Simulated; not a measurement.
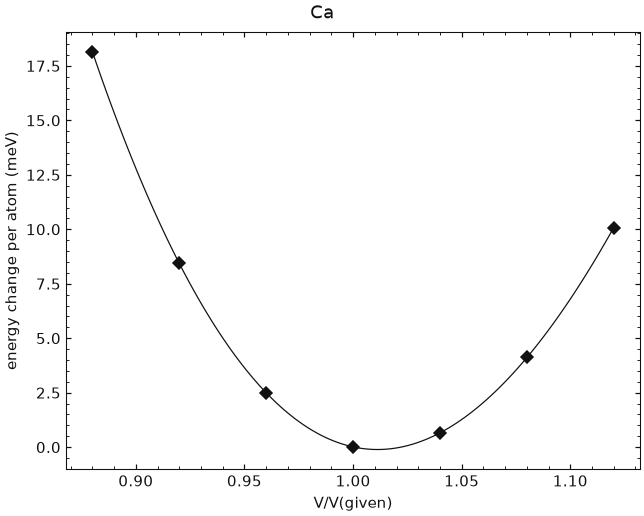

The figure shows the energy change per atom against V/V(given) for Ca, space group Fd-3m (No. 227).

Structure:
```xyz
2
Lattice="0.0000 4.1200 4.1200 4.1200 0.0000 4.1200 4.1200 4.1200 0.0000" Properties=species:S:1:pos:R:3 pbc="T T T"
Ca    1.0300    1.0300    1.0300
Ca    7.2100    7.2100    7.2100
```

How it was computed, with an electronic-structure code: plane-wave DFT, scalar-relativistic PAW made under PBE with cores redone for the functional, no dispersion; the given relaxed cell is scaled uniformly, energy at zero smearing counts from the unscaled cell, pressure at the given Fermi-Dirac smearing is positive in compression. Level: LDA, no spin polarisation.

- wave cutoff: 420 eV
- smearing width: 0.1 eV
- k mesh: 8×8×8

V(given) is 69.93 Å³/atom.

From this curve and the settings, what does the calculation give for the pressure at the same points?

The pressure falls from 0.64 GPa at V/V(given) 0.88 to −0.43 GPa at 1.12, and changes sign near 1.00.

```json
{"V/V(given)": "0.88", "pressure (GPa)": "0.64"}
{"V/V(given)": "0.92", "pressure (GPa)": "0.42"}
{"V/V(given)": "0.96", "pressure (GPa)": "0.21"}
{"V/V(given)": "1.00", "pressure (GPa)": "0.02"}
{"V/V(given)": "1.04", "pressure (GPa)": "-0.15"}
{"V/V(given)": "1.08", "pressure (GPa)": "-0.30"}
{"V/V(given)": "1.12", "pressure (GPa)": "-0.43"}
```

Cost: 7 timed runs behind this (inputs of 2 atoms) took 1.4 to 2.6 s of wall time each (median 2.2 s), on 2 threads of Arm Neoverse V1. The hosts were shared, and the program was a development build.
